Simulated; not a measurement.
Density-of-states calculation of GdGa2 (part 1 of 2)

The run: density-of-states calculation of GdGa2 (3 atoms in the cell). Method and program: DFT PBE+U by linear response, scalar-relativistic, plane waves, PAW, spin-polarised.

It belongs to a series of runs on one base structure; here: U by linear-response. Figures and captions count atoms from 1; the log counts them from 0 in places.

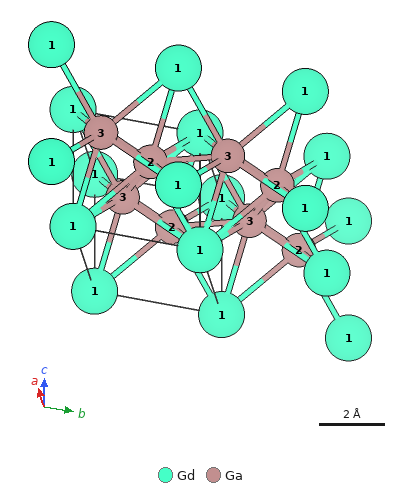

*The input geometry (ball-and-stick view of the cell of the calculation, repeated 2 × 2 × 1, seen at an oblique angle; atoms are numbered from 1 in the order of the input).*

### Key numbers

| quantity | value |
| --- | --- |
| outcome | converged |
| space group (tolerance 0.01 Å) | P6/mmm (191) |
| electrons treated | 44 |
| free energy | −16900.0938 eV |
| Fermi energy | 12.033 eV |
| gap on the k-point mesh | none (metallic) |
| net moment of the cell | 7.28 μB |
| integrated absolute moment | 7.38 μB |
| pressure | 1.31 GPa |
| largest force (length of the vector) | under 0.001 eV/Å |
| hardware | 4 threads of AMD EPYC (Zen 5), 16 GiB of memory available, shared host |
| wall time | 20 s (CPU time 75 s) |
| peak memory | 1 GiB |

### Remarks

The program warns: the SCF threshold is looser than advised for the printed stress. DFT+U on an f shell has many self-consistent states, and spin–orbit coupling is left out here.

### The input
```yaml
crystal:
  lattice:
    - [4.2184076778, 0.0, 0.0]
    - [-2.1092038389, 3.6532482125, 0.0]
    - [0.0, 0.0, 4.1460096543]
  atoms:
    - { symbol: Gd, position: [0.0, 0.0, 0.0], spin: 7.0 }
    - { symbol: Ga, position: [0.3333333333, 0.6666666667, 0.5] }
    - { symbol: Ga, position: [0.6666666667, 0.3333333333, 0.5] }
basis:
  ecutwfc: 420
  ecutrho_ratio: 4
kpoints:
  mp_grid: { grid: [8, 8, 6] }
hamiltonian:
  xc: pbe
  hubbard:
    sites: [{ species: Gd, l: f, u_eff: linear-response }]
    lr: { qmesh: [2, 2, 2] }
scf:
  occupations: { method: gaussian, width: 0.05 }
output:
  forces: true
  stress: true
  eigenvalues: true
  populations: true
  hubbard: { sites: [{ species: Gd, l: f }] }
  dos: { projected: true, de: 0.02 }
  write_density: true
  write_potential: true
  elf: true
  volumetric_format: npy
magnetization:
  spin_polarized: true
```

Launch command:
```bash
dft run input.yaml --threads 4 --pin off --max-ram 6144MiB --backend cpu --events-out ev --progress --plain --runs-dir out
```

### The program's output
```
Warning: output.stress: scf.convergence.dr2_threshold = 1e-7 eV (the SCF's general default) is looser than the 3e-10 eV advised for a printed stress (1e-10 eV for each atom of the cell: 3). What an SCF threshold leaves in a stress goes as its square root, and in the free energy as the threshold itself, and one threshold admits the most on a small cell: of the crystals measured, under no hybrid functional and no lock of the moments, on runs that ended without the residual-converged pass, on stresses that held no estimate of that error, the worst erred by over 100 MPa in a component at 1e-7 eV an atom and by under 5 at 1e-10. Set scf.convergence.dr2_threshold to 3e-10 eV or tighter. The threshold is an SCF's pass mark: one that does not reach it within its budget of iterations ends unconverged, or closes short of it on a stop that the run arms, and scf.convergence.dr2_threshold's page says what that costs each kind of run
Gd: projections on atomic orbitals take those of the free atom [Kr 4d10] 4f7 5s2 5p6 5d1 6s2, of charge +0.00 (hamiltonian.pseudopotentials.projection_atoms); the dataset's partial waves leave at most 2.5e-4 of an orbital's norm unspanned inside its sphere
Ga: projections on atomic orbitals take those of the free atom [Ar] 3d10 4s2 4p1, of charge +0.00 (hamiltonian.pseudopotentials.projection_atoms); the dataset's partial waves leave at most 1.1e-6 of an orbital's norm unspanned inside its sphere
Engine: dft, x86_64-unknown-linux-gnu
Pseudopotentials: kind: paw
Pseudopotential: Gd, paw, valence charge 18, recommended cutoff 420 eV (normal), Gd.paw
Pseudopotential: Ga, paw, valence charge 13, recommended cutoff 420 eV (normal), Ga.paw
Functional definition: PBE
  parameter kappa = 0.804
  parameter beta = 0.06672455060314922
  exchange = pbe_x(kappa = kappa, mu = beta*pi^2/3)
  correlation = pbe_c(beta = beta)
davidson cushion auto → off  (block headroom 5 ≥ Hubbard manifold empty extent 4; pin scf.eigensolver.cushion to override)
LR-U cycle 1: input U_eff = [0.000] eV
Crystal: 3 atoms, lattice volume = 63.894 Å³
Basis set: ecut = 420 eV, 1219 PW (Γ), exchange–correlation on 60×60×60 points (8 copies of the dense FFT grid, shifted against one another)
Bands: 31, of which v1, the nominal top of the filled ones, is band 22 counted from 1 (21 counted from 0)
Symmetry: 24 space group operations
Space group: P6/mmm (ITA 191), of the structure as read, at distance tolerance 4.0e-5 Å
Magnetic group: BNS 191.233 (UNI 1463), of the structure as read, at distance tolerance 4.0e-5 Å
k-points: 40 of 384
Non-local potential: Gd, projectors of the file, l = 0: 3, l = 1: 2, l = 2: 2, l = 3: 3
Non-local potential: Ga, projectors of the file, l = 0: 2, l = 1: 2, l = 2: 3, l = 3: 1
PAW form: soft (Blöchl's): semilocal exchange-correlation on the pseudo side does not see the compensation charge
PAW one-centre angular grid: Gd, 590 points (default); XC on 64 Gauss nodes
PAW one-centre angular grid: Ga, 590 points (default); XC on 64 Gauss nodes
Initial density: superposition of atomic densities (chi_scale 0.1, normalization cell, long waves kept (reshape's long-wave potential 0.00 eV rms))
Starting moments: Σ|m| = 7 μB on 1 of 3 sites
Initial wavefunctions: pseudopotential atomic-orbital guess
Functional: x = pbe(κ = 0.804, μ = 0.2195149727645171), c = pbe(β = 0.06672455060314922)
iter 1 solved again at ethr=3.41e-3 eV; its pass at ethr=1.00e-1 eV (dr2=1.50e0 eV) is discarded
SCF iter   1: F=—  HF=-16897.840633 eV  |F-HF|=—  |Δ(HF+E_count)|=         —  Δρ=2.03e-1 (↑1.71e-1 ↓2.03e-1)  dr2=1.56e0  dr2_m=2.01e1  M=7.464 μB ∫|m|=7.573 μB  β_m=1.00  ethr=3.41e-3  ⟨swp⟩=4.2  Hψ=12208  notcnv=0
preconditioner: auto → Kerker (q_TF=auto, 2.564 Å⁻¹)  [metal: Δε(μ)=0.026 eV  Ē_g=12.473 eV  σ=0.050 eV  W_gap=0.28  n_scr=20 (ndim 8)  ℏωp=30.1 eV  f_vac=0.000  D(μ)=1.83/eV (n_scr^D=8)]
spin=Collinear: Kerker preconditioning applied to the charge; magnetization (m = ρ↑ − ρ↓) channel mixes plain (no charge-response kernel on spin).
SCF iter   2: F=—  HF=-16893.964105 eV  |F-HF|=—  |Δ(HF+E_count)|=    3.88e0  Δρ=1.86e-2 (↑1.62e-2 ↓1.86e-2)  dr2=5.91e-1  dr2_m=3.85e-2  M=7.135 μB ∫|m|=7.218 μB  β_m=0.30  ethr=3.41e-3  ⟨swp⟩=4.0  Hψ=6254  notcnv=0
SCF iter   3: F=—  HF=-16897.297713 eV  |F-HF|=—  |Δ(HF+E_count)|=    3.33e0  Δρ=2.76e-2 (↑7.84e-3 ↓2.76e-2)  dr2=4.76e-1  dr2_m=1.10e-1  M=7.268 μB ∫|m|=7.379 μB  β_m=1.00  ethr=1.34e-3  ⟨swp⟩=4.0  Hψ=6735  notcnv=0  defer=1
SCF iter   4: F=—  HF=-16898.508511 eV  |F-HF|=—  |Δ(HF+E_count)|=    1.21e0  Δρ=9.36e-3 (↑8.97e-3 ↓9.36e-3)  dr2=2.03e-1  dr2_m=2.57e-4  M=7.215 μB ∫|m|=7.313 μB  β_m=0.30  ethr=1.08e-3  ⟨swp⟩=3.0  Hψ=5285  notcnv=0
iter 5 solved again at ethr=3.51e-5 eV; its pass at ethr=4.61e-4 eV (dr2=1.55e-2 eV) is discarded
SCF iter   5: F=—  HF=-16899.403286 eV  |F-HF|=—  |Δ(HF+E_count)|=   8.95e-1  Δρ=3.62e-3 (↑3.62e-3 ↓3.58e-3)  dr2=1.83e-2  dr2_m=8.32e-4  M=7.188 μB ∫|m|=7.270 μB  β_m=0.30  ethr=3.51e-5  ⟨swp⟩=3.4  Hψ=11547  notcnv=0  defer=4
eigensolver tolerance schedule calibrated: the retry pair's looser diagonalisation under-reported the residual by θ = 0.16 (0.14/decade); ethr = c·dr2/N_el runs at the constant in force after the calibration composes with the one it found (an armed cap, an earlier calibration), c = 5.0e-2
SCF iter   6: F=—  HF=-16899.822719 eV  |F-HF|=—  |Δ(HF+E_count)|=   4.19e-1  Δρ=2.47e-3 (↑1.67e-3 ↓2.47e-3)  dr2=4.18e-3  dr2_m=7.75e-4  M=7.184 μB ∫|m|=7.264 μB  β_m=0.30  ethr=2.10e-5  ⟨swp⟩=4.0  Hψ=7367  notcnv=0  defer=1
SCF iter   7: F=—  HF=-16900.018515 eV  |F-HF|=—  |Δ(HF+E_count)|=   1.96e-1  Δρ=1.10e-3 (↑1.10e-3 ↓1.08e-3)  dr2=5.08e-4  dr2_m=5.02e-4  M=7.194 μB ∫|m|=7.277 μB  β_m=1.00  ethr=4.79e-6  ⟨swp⟩=4.0  Hψ=7935  notcnv=0
SCF iter   8: F=—  HF=-16900.117550 eV  |F-HF|=—  |Δ(HF+E_count)|=   9.90e-2  Δρ=4.54e-4 (↑4.54e-4 ↓4.07e-4)  dr2=1.79e-4  dr2_m=1.98e-5  M=7.191 μB ∫|m|=7.269 μB  β_m=0.30  ethr=5.82e-7  ⟨swp⟩=4.6  Hψ=6774  notcnv=0
SCF iter   9: F=—  HF=-16900.168323 eV  |F-HF|=—  |Δ(HF+E_count)|=   5.08e-2  Δρ=4.86e-4 (↑4.86e-4 ↓4.19e-4)  dr2=2.53e-4  dr2_m=3.20e-5  M=7.191 μB ∫|m|=7.268 μB  β_m=1.00  ethr=2.06e-7  ⟨swp⟩=4.3  Hψ=7980  notcnv=0
SCF iter  10: F=—  HF=-16900.194276 eV  |F-HF|=—  |Δ(HF+E_count)|=   2.60e-2  Δρ=7.44e-4 (↑1.46e-4 ↓7.44e-4)  dr2=5.61e-4  dr2_m=6.43e-5  M=7.195 μB ∫|m|=7.272 μB  β_m=1.00  ethr=2.06e-7  ⟨swp⟩=4.2  Hψ=6816  notcnv=0
SCF iter  11: F=—  HF=-16900.206253 eV  |F-HF|=—  |Δ(HF+E_count)|=   1.20e-2  Δρ=5.18e-4 (↑4.31e-4 ↓5.18e-4)  dr2=6.91e-4  dr2_m=2.18e-6  M=7.196 μB ∫|m|=7.273 μB  β_m=1.00  ethr=2.06e-7  ⟨swp⟩=3.6  Hψ=5621  notcnv=0
SCF iter  12: F=—  HF=-16900.212859 eV  |F-HF|=—  |Δ(HF+E_count)|=   6.61e-3  Δρ=4.82e-4 (↑4.62e-4 ↓4.82e-4)  dr2=6.76e-4  dr2_m=6.37e-7  M=7.196 μB ∫|m|=7.273 μB  β_m=0.30  ethr=2.06e-7  ⟨swp⟩=3.5  Hψ=5370  notcnv=0
Mixer restart at iter 12: flushing history
spin-set hold released at iteration 12 (site moments contracting): the magnetisation degrees of freedom join the quasi-Newton model from the next iteration; the mixer history was flushed
SCF iter  13: F=—  HF=-16900.216248 eV  |F-HF|=—  |Δ(HF+E_count)|=   3.39e-3  Δρ=4.12e-4 (↑3.82e-4 ↓4.12e-4)  dr2=4.85e-4  dr2_m=1.20e-6  M=7.197 μB ∫|m|=7.274 μB  β_m=0.65  ethr=2.06e-7  ⟨swp⟩=3.5  Hψ=5106  notcnv=0
SCF iter  14: F=—  HF=-16900.219534 eV  |F-HF|=—  |Δ(HF+E_count)|=   3.29e-3  Δρ=1.32e-4 (↑1.32e-4 ↓1.20e-4)  dr2=5.29e-5  dr2_m=9.15e-7  M=7.198 μB ∫|m|=7.275 μB  β_m=0.75  ethr=2.06e-7  ⟨swp⟩=4.1  Hψ=6117  notcnv=0
SCF iter  15: F=—  HF=-16900.219528 eV  |F-HF|=—  |Δ(HF+E_count)|=   5.98e-6  Δρ=1.48e-4 (↑3.11e-5 ↓1.48e-4)  dr2=1.06e-5  dr2_m=2.90e-6  M=7.197 μB ∫|m|=7.274 μB  β_m=0.67  ethr=6.06e-8  ⟨swp⟩=3.8  Hψ=5210  notcnv=0
SCF iter  16: F=—  HF=-16900.219526 eV  |F-HF|=—  |Δ(HF+E_count)|=   1.50e-6  Δρ=4.48e-5 (↑4.48e-5 ↓2.70e-5)  dr2=4.03e-6  dr2_m=2.79e-7  M=7.197 μB ∫|m|=7.275 μB  β_m=0.65  ethr=1.21e-8  ⟨swp⟩=4.0  Hψ=6241  notcnv=0
SCF iter  17: F=—  HF=-16900.219526 eV  |F-HF|=—  |Δ(HF+E_count)|=   1.55e-7  Δρ=3.83e-5 (↑1.14e-5 ↓3.83e-5)  dr2=6.77e-7  dr2_m=2.31e-7  M=7.197 μB ∫|m|=7.274 μB  β_m=0.82  ethr=4.61e-9  ⟨swp⟩=3.8  Hψ=5302  notcnv=0
SCF iter  18: F=—  HF=-16900.219527 eV  |F-HF|=—  |Δ(HF+E_count)|=   4.87e-7  Δρ=1.14e-5 (↑9.00e-6 ↓1.14e-5)  dr2=1.91e-7  dr2_m=9.47e-9  M=7.197 μB ∫|m|=7.274 μB  β_m=0.65  ethr=7.75e-10  ⟨swp⟩=4.1  Hψ=6679  notcnv=0
SCF iter  19: F=—  HF=-16900.219527 eV  |F-HF|=—  |Δ(HF+E_count)|=   1.84e-7  Δρ=2.53e-6 (↑2.23e-6 ↓2.53e-6)  dr2=2.22e-8  dr2_m=2.03e-10  M=7.197 μB ∫|m|=7.274 μB  β_m=0.83  ethr=2.19e-10  ⟨swp⟩=4.0  Hψ=6345  notcnv=0
SCF iter  20: F=—  HF=-16900.219527 eV  |F-HF|=—  |Δ(HF+E_count)|=   3.40e-9  Δρ=1.47e-6 (↑9.90e-7 ↓1.47e-6)  dr2=4.63e-9  dr2_m=1.68e-10  M=7.197 μB ∫|m|=7.274 μB  β_m=0.91  ethr=2.54e-11  ⟨swp⟩=3.1  Hψ=5484  notcnv=0
SCF iter  21: F=—  HF=-16900.219527 eV  |F-HF|=—  |Δ(HF+E_count)|=   1.09e-9  Δρ=4.05e-7 (↑3.99e-7 ↓4.05e-7)  dr2=4.03e-10  dr2_m=1.26e-12  M=7.197 μB ∫|m|=7.274 μB  β_m=0.95  ethr=5.30e-12  ⟨swp⟩=3.9  Hψ=5924  notcnv=0
SCF iter  22: F=—  HF=-16900.219527 eV  |F-HF|=—  |Δ(HF+E_count)|=  9.46e-11  Δρ=1.29e-7 (↑1.19e-7 ↓1.29e-7)  dr2=4.49e-11  dr2_m=1.99e-12  M=7.197 μB ∫|m|=7.274 μB  β_m=0.98  ethr=1.00e-12  ⟨swp⟩=3.7  Hψ=5010  notcnv=0
SCF iter  23: F=-16900.219527 eV  HF=-16900.219527 eV  |F-HF|=3.64e-12  |Δ(HF+E_count)|=  7.28e-12  Δρ=4.12e-8 (↑3.12e-8 ↓4.12e-8)  dr2=4.82e-12  dr2_m=3.47e-14  M=7.197 μB ∫|m|=7.274 μB  ethr=1.00e-12  ⟨swp⟩=2.0  Hψ=4244  notcnv=0
SCF 1 converged in 23 iterations: F = -16900.219527 eV  dr2 = 4.82e-12
  greatest PAW one-centre occupation: 0.998 electrons in one spin orbital (limit 2), on the Gd atom at site 0 (counted from 0), in its partial waves of l = 0
LR-U reference ψ shed before the perturbed-orbit SCFs — 0.05 GiB of wavefunction and exchange-operator storage released
NSCF: frozen V_eff on 40 k-points
NSCF: frozen V_eff on 168 k-points
DFPT response loops at q = (0, -0.5, 0) (fractional): preconditioner auto → Kerker (q_TF=auto, 2.564 Å⁻¹) (partly filled bands, converged f_vac=0.000); β = 1.00, the filter's whole step (`scf.mixing.beta` (0.30) is not read by the response loops under this deck's `scf.mixing.preconditioner`; to damp them name `kerker` or `kerker_dos`, under which they read `scf.mixing.beta`, and type it under 1.00, their step now; both keys bind the ground state too); Broyden in place of MSR1
NSCF: frozen V_eff on 168 k-points
DFPT response loops at q = (0, -0.5, -0.5) (fractional): mixed as the last ones told, above
NSCF: frozen V_eff on 40 k-points
DFPT response loops at q = (0, 0, 0) (fractional): mixed as the last ones told, above
NSCF: frozen V_eff on 80 k-points
DFPT response loops at q = (0, 0, -0.5) (fractional): mixed as the last ones told, above
LR-U cycle 1: largest |computed − input| of the U and V asked for = 5.1664 eV
LR-U result after 1 cycle(s), on the 2×2×2 q mesh at shift [0, 0, 0]:
  orbit [0]: n₀ = 7.0953, χ₀ = -0.1748 eV⁻¹, χ = -0.0918 eV⁻¹, U = 5.166 eV (written back: yes)
  q = [0.0000, 0.0000, 0.0000], weight 0.1250: sites [0] shifted on 40 pairs of k-points with 31 bands, 8 passes, the loops' stops and last bands leave some 1.9e-5 eV⁻¹ in χ
  q = [0.0000, 0.0000, -0.5000], weight 0.1250: sites [0] shifted on 40 pairs of k-points with 31 bands, 7 passes, the loops' stops and last bands leave some 2.3e-5 eV⁻¹ in χ
  q = [0.0000, -0.5000, 0.0000], weight 0.3750: sites [0] shifted on 84 pairs of k-points with 31 bands, 7 passes, the loops' stops and last bands leave some 2.4e-5 eV⁻¹ in χ
  q = [0.0000, -0.5000, -0.5000], weight 0.3750: sites [0] shifted on 84 pairs of k-points with 31 bands, 7 passes, the loops' stops and last bands leave some 2.4e-5 eV⁻¹ in χ
```
